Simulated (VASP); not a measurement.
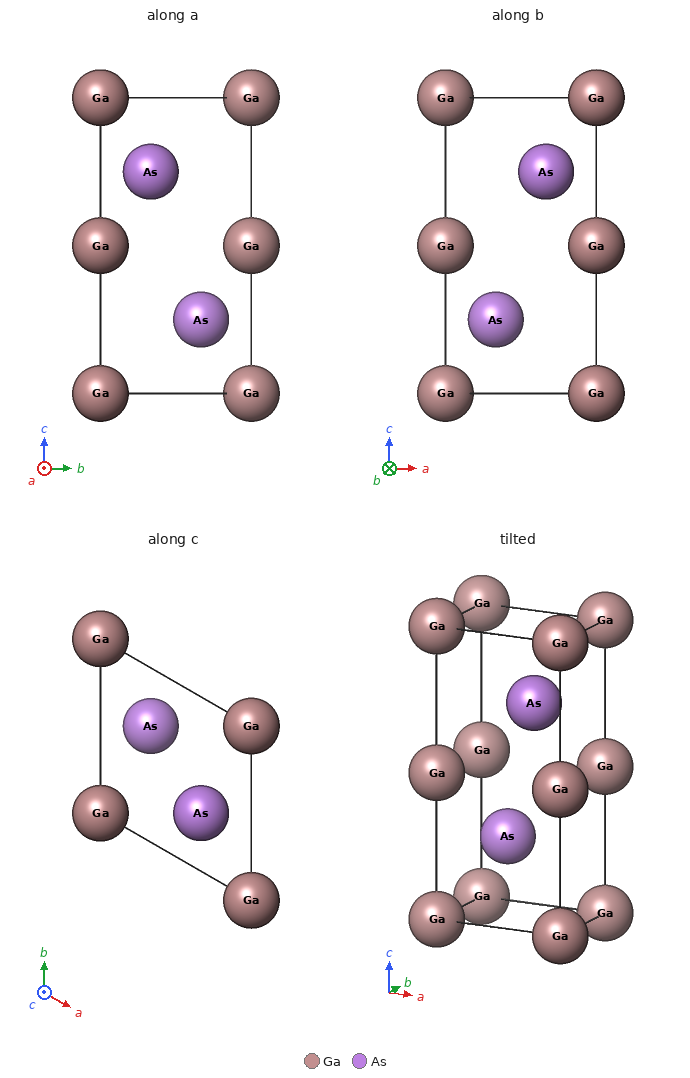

The crystal in a spheres-only representation, seen along the a axis, along the b axis, along the c axis and slightly off an axis. Thin lines show the conventional unit cell, with boundary atoms drawn in all their periodic places.

Lattice parameters: a = 3.732 Å, b = 3.732 Å, c = 6.333 Å, α = 90.00°, β = 90.00°, γ = 120.00°. Put a along x and b in the xy plane.

Write down what is shown as a POSCAR file.

Answer.
```
Ga As
1.0
     3.732    0.000    0.000
    -1.866    3.232    0.000
     0.000    0.000    6.333
Ga As
2 2
Direct
  0.0000 0.0000 0.0000
  0.0000 0.0000 0.5000
  0.3333 0.6667 0.2500
  0.6667 0.3333 0.7500
```

Provenance: a structure type filled with these elements by a generator (whether the compound takes this form wasn't checked). Earlier steps of the study, as a rule a relaxation of our own, may have changed the cell and positions, so they can lie some per cent off the listed ones. It went into a calculation with VASP.

The PBEsol single point behind this (4 atoms in its input) needed 99 s (wall time) on one MPI rank of Intel Xeon Platinum 8488C. Command: `mpirun -np 1 vasp_std`. The host was shared, so the time is rough.
